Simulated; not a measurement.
**Run report: AlN, single-point calculation**

- system: AlN (F-43m, 2 atoms in the cell)
- method: DFT, PBEsol, PAW with the program's default frozen-core files, scalar-relativistic, no spin polarisation

Its volume is 0.64 times that of the source entry. It belongs to a series of runs on one base structure; here: volume scaled by 0.64, PAW files. Figures and captions count atoms from 1; the log counts them from 0 in places.

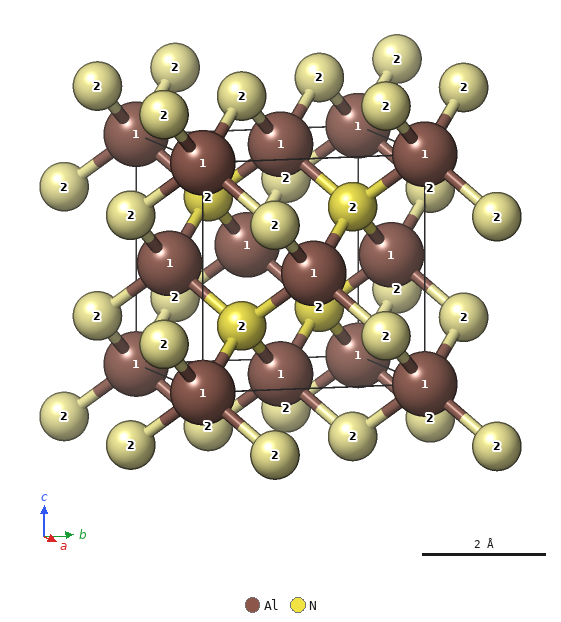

Fig. 1: The input geometry (ball-and-stick view of the cell 4 times as large as that of the calculation, set on its symmetry axes, seen slightly off an axis; neighbours outside the cell are drawn fainter; atoms are numbered from 1 in the order of the input). An atom can appear more than once, as a periodic image. Near neighbours in the periodic cell (some may lie outside the picture): Al has 4 N at 1.63 Å; N has 4 Al at 1.63 Å.

**Results in brief**

| quantity | value |
| --- | --- |
| outcome | converged |
| space group (tolerance 0.01 Å) | F-43m (216) |
| electrons treated | 8 |
| free energy | −902.4871 eV |
| Fermi energy | 14.239 eV |
| gap on the k-point mesh | 3.35 eV |
| pressure | 207.38 GPa |
| largest force (length of the vector) | under 0.001 eV/Å |
| hardware | 1 thread of Arm Neoverse V1, 112 GiB of memory available, shared host |
| wall time | 2.7 s |
| peak memory | 0.27 GiB |

**Notes**

The cell is under a pressure of 207 GPa at this level, so it is not at its volume of zero pressure.

**Input**
```yaml
crystal:
  lattice:
    - [0.0, 1.8862471766, 1.8862471766]
    - [1.8862471766, 0.0, 1.8862471766]
    - [1.8862471766, 1.8862471766, 0.0]
  atoms:
    - { symbol: Al, position: [0.0, 0.0, 0.0] }
    - { symbol: "N", position: [0.25, 0.25, 0.25] }
kpoints:
  mp_grid: { grid: [15, 15, 15] }
scf:
  occupations: { method: fermi_dirac, width: 0.08 }
hamiltonian:
  xc: pbesol
  pseudopotentials: { kind: paw }
output:
  forces: true
  stress: true
  eigenvalues: true
  populations: true
  write_density: true
  write_potential: true
  elf: true
  volumetric_format: npy
```

Launched with:
```bash
dft run input.yaml --threads 1 --pin off --max-ram 2048MiB --backend cpu --events-out ev --progress --plain --runs-dir out
```

**Log**
```
Engine: dft, aarch64-unknown-linux-gnu
Pseudopotentials: kind: paw
Pseudopotential: Al, paw, valence charge 3, recommended cutoff 420 eV (normal), Al.paw
Pseudopotential: N, paw, valence charge 5, recommended cutoff 420 eV (normal), N.paw
Functional definition: PBEsol
  exchange = pbesol_x
  correlation = pbesol_c
Crystal: 2 atoms, lattice volume = 13.422 Å³
Basis set: ecut = 420 eV, 259 PW (Γ), exchange–correlation on 36×36×36 points (8 copies of the dense FFT grid, shifted against one another)
Bands: 8, of which v1, the nominal top of the filled ones, is band 4 counted from 1 (3 counted from 0)
Symmetry: 24 space group operations
Space group: F-43m (ITA 216), of the structure as read, at distance tolerance 2.4e-5 Å
k-points: 120 of 3375 (time reversal used)
Non-local potential: Al, projectors of the file, l = 0: 2, l = 1: 2, l = 2: 1
Non-local potential: N, projectors of the file, l = 0: 2, l = 1: 2, l = 2: 1
PAW form: soft (Blöchl's): semilocal exchange-correlation on the pseudo side does not see the compensation charge
PAW frozen core: Al, regenerated for the run's functional, and the local potential with it (the file was generated under x = pbe(κ = 0.804, μ = 0.2195149727645171), c = pbe(β = 0.06672455060314922))
PAW frozen core: N, regenerated for the run's functional, and the local potential with it (the file was generated under x = pbe(κ = 0.804, μ = 0.2195149727645171), c = pbe(β = 0.06672455060314922))
PAW one-centre angular grid: Al, 110 points (default); XC on 64 Gauss nodes
PAW one-centre angular grid: N, 110 points (default); XC on 64 Gauss nodes
Initial density: superposition of atomic densities (neutral atoms: chi_scale 0, normalization atom), corrected by the library's trained network
Initial wavefunctions: pseudopotential atomic-orbital guess
Functional: x = pbesol(κ = 0.804, μ = 0.12345679012345678), c = pbesol(β = 0.046)
SCF iter   1: F=—  HF=-902.511529 eV  |F-HF|=—  |Δ(HF+E_count)|=         —  Δρ=2.42e-2  dr2=6.75e-2  ethr=1.77e-3  ⟨swp⟩=5.5  Hψ=7408  notcnv=0
preconditioner: auto → none  [insulator: Δε(μ)=3.055 eV  Ē_g=19.898 eV  σ=0.080 eV  W_gap=1.00  n_scr=0 (ndim 8)  ℏωp=28.7 eV  f_vac=0.000  D(μ)=0.00/eV (n_scr^D=0)  ε∞_Penn≈3.1]
SCF iter   2: F=—  HF=-902.488083 eV  |F-HF|=—  |Δ(HF+E_count)|=   2.34e-2  Δρ=5.93e-3  dr2=2.19e-3  ethr=8.43e-4  ⟨swp⟩=2.6  Hψ=2587  notcnv=0
SCF iter   3: F=—  HF=-902.487326 eV  |F-HF|=—  |Δ(HF+E_count)|=   7.57e-4  Δρ=2.39e-3  dr2=3.32e-4  ethr=2.73e-5  ⟨swp⟩=2.1  Hψ=1418  notcnv=0
SCF iter   4: F=—  HF=-902.487195 eV  |F-HF|=—  |Δ(HF+E_count)|=   1.30e-4  Δρ=8.60e-5  dr2=4.99e-7  ethr=4.14e-6  ⟨swp⟩=1.0  Hψ=960  notcnv=0
SCF iter   5: F=—  HF=-902.487113 eV  |F-HF|=—  |Δ(HF+E_count)|=   8.20e-5  Δρ=1.59e-5  dr2=6.91e-9  ethr=6.24e-9  ⟨swp⟩=2.0  Hψ=1440  notcnv=0
SCF iter   6: F=-902.487113 eV  HF=-902.487113 eV  |F-HF|=2.60e-11  |Δ(HF+E_count)|=   3.99e-9  Δρ=1.28e-6  dr2=8.75e-11  ethr=8.64e-11  ⟨swp⟩=5.5  Hψ=5194  notcnv=0
SCF 1 converged in 6 iterations: F = -902.487113 eV  dr2 = 8.75e-11
  greatest PAW one-centre occupation: 0.833 electrons in one spin orbital (limit 2), on the N atom at site 1 (counted from 0), in its partial waves of l = 0
```

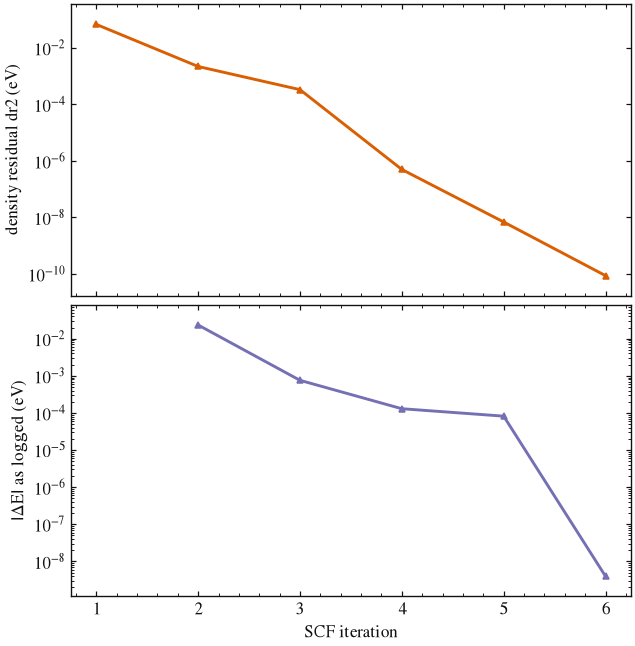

Fig. 2: Convergence of the self-consistent field: density residual dr2 and size of the energy change against the SCF iteration. The residual falls at every step.

```
SCF converged after 6 iterations
Free energy (F): -902.487113 eV
Harris-Foulkes:  -902.487113 eV  (|F-HF|=2.60e-11)
Internal energy: -902.487113 eV  (E = F + TS)
E sigma→0 (E₀):  -902.487113 eV
Fermi energy:    14.239076 eV
--- Per-component energies (eV) ---
  E_band       = 52.160518
  E_kinetic    = 182.577566
  E_local      = -180.534085  (includes V_loc(G=0)·N_el)
  E_nonlocal   = 62.672055
  E_hartree    = 65.186782
  E_xc         = -107.059221
  E_vxc        = -115.378109  (∫ρ·V_xc dr)
  E_paw        = -581.954777  (= ΣΔE_a)
  E_vpaw       = -27.550465  (= ΣTr[D̂ρ^β])
  E_aug_tail   = 0.000112  (compensation charges beyond the density's cutoff)
  E_ewald      = -343.422783
  E_core_change = 0.047238  (= ΣΔE_core)
  E_smearing   = -0.000000  (= −TS)
  E_closure    = 0.000000  (closes the sum)
  Σ components = -902.487113   (vs F -902.487113, Δ=0.00e0)
--- Forces (eV/Å), atoms counted from 1 ---
  atom   1  Al     0.00000000    -0.00000000     0.00000000
  atom   2  N      0.00000000     0.00000000     0.00000000
  max |Σ_I F_I| component: 3.70e-16 eV/Å
--- Stress (GPa, compression-positive) ---
      207.375857       0.000000      -0.000000
        0.000000     207.375857       0.000000
       -0.000000       0.000000     207.375857
  P = ⅓ Tr σ = 207.3759 GPa (2073.759 kbar)
--- Band table (eV; the first three rows and the last of 120) ---
  k-point 0: bands = ["-5.4461", "12.4337", "12.4337", "12.4337", "21.0472", "29.8658", "29.8658", "29.8658"]
  k-point 1: bands = ["-5.3415", "12.0254", "12.4106", "12.4106", "21.3178", "29.6388", "29.9533", "29.9533"]
  k-point 2: bands = ["-5.0319", "10.9711", "12.3485", "12.3485", "21.9467", "29.0500", "29.8872", "29.8872"]
  k-point 119: bands = ["-0.4804", "7.1204", "7.9963", "9.0819", "19.4205", "26.5183", "28.9245", "31.8404"]
--- Löwdin populations: 2 sites ---
  site symbol       q [e]
     0     Al      1.7284
     1      N      6.1874
  spilling = 0.010523 (of n_electrons = 8.000000)
```

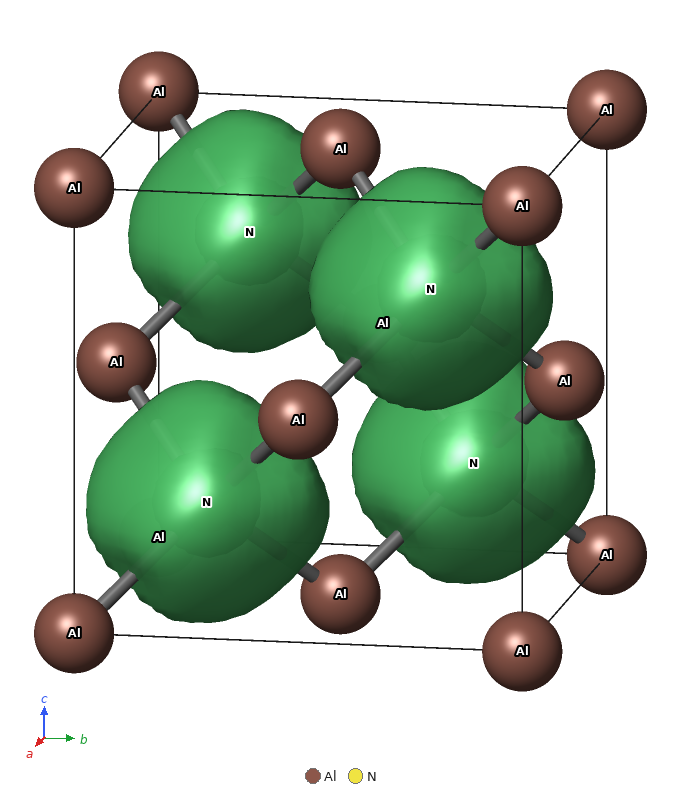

Fig. 3: Isosurface of the ELF at 0.7 (green), seen slightly off an axis. Core shells and regions of very low density are left out. Sticks mark near contacts. The outline is the cell set on symmetry axes. Along the contacts the grid gives the following. Al–N (1.63 Å): the ELF is about 0.85 at the midpoint. The fields are those of the smooth PAW valence density.

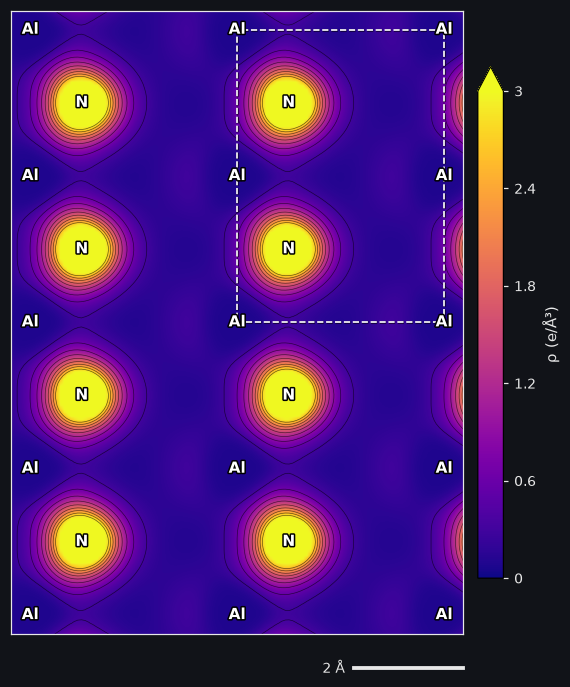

Fig. 4: Valence charge density (pseudo) on the (101) plane of the conventional cell. The section cuts through Al and N sites. Al–N (1.63 Å): ρ at the midpoint is about 1 e/Å³. Away from the nuclei the density in this plane falls to 0.11 e/Å³ at its lowest.
